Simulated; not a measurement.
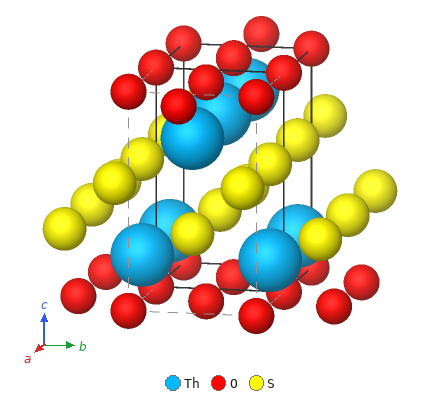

ThSO (P4/nmm, No. 129): coordinates from a relaxation at fixed volume with DFT PBE, spin-orbit coupling, plane waves, PAW.

```yaml
crystal:
  lattice:
    - [3.97692, 0.00000, 0.00000]
    - [0.00000, 3.97692, 0.00000]
    - [0.00000, 0.00000, 6.78186]
  atoms:
    - { symbol: Th, position: [0.50000, 0.00000, 0.19989] }
    - { symbol: Th, position: [0.00000, 0.50000, 0.80011] }
    - { symbol: O, position: [0.00000, 0.00000, 0.00000] }
    - { symbol: O, position: [0.50000, 0.50000, 0.00000] }
    - { symbol: S, position: [0.50000, 0.00000, 0.63794] }
    - { symbol: S, position: [0.00000, 0.50000, 0.36206] }
```

Question: What will a Z-contrast image along [001] show? Simulated incoherent Z contrast: every atom adds Z^1.8 spread by a probe of 1.27 Å full width; channelling and multiple scattering are left out. The display is stretched by a gamma of 0.8; percentages refer to the linear signal. Shot noise was added.

Answer: The columns repeat on a square net with a repeat of 2.81 Å (plane group p4mm). The brightest columns hold 1 Th + 1 S per repeat. The O columns make no clear peak of their own: they are too faint or too near a brighter column. The shortest distance between visible columns is 2.81 Å in projection (between Th + S columns). Along the beam the structure repeats every 6.78 Å (by the cell; the image doesn't show it).

```
column  atoms along the beam per repeat  peak brightness
Th + S                        1 Th, 1 S            100 %
     O                              1 O             <5 %
```

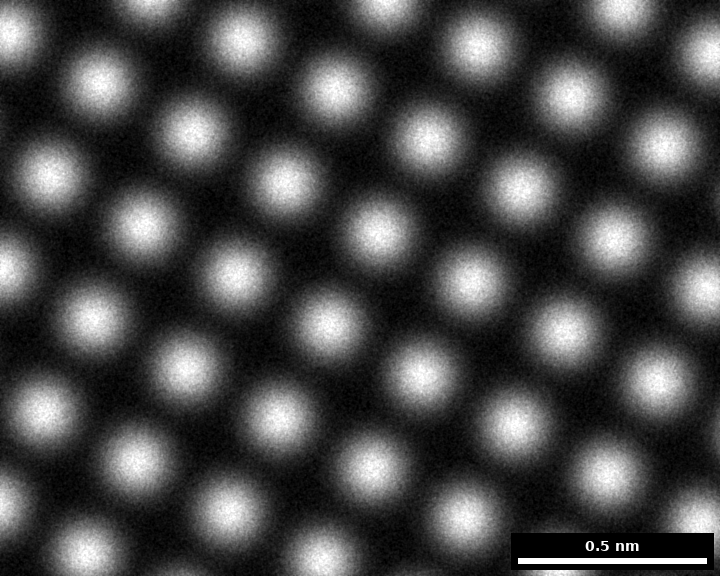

The simulated image.

Time and hardware: the PBE fixed-volume relaxation with spin-orbit coupling behind this (6 atoms in its input) took 44 s (wall time) on 8 threads (processor not recorded). The program was a development build.
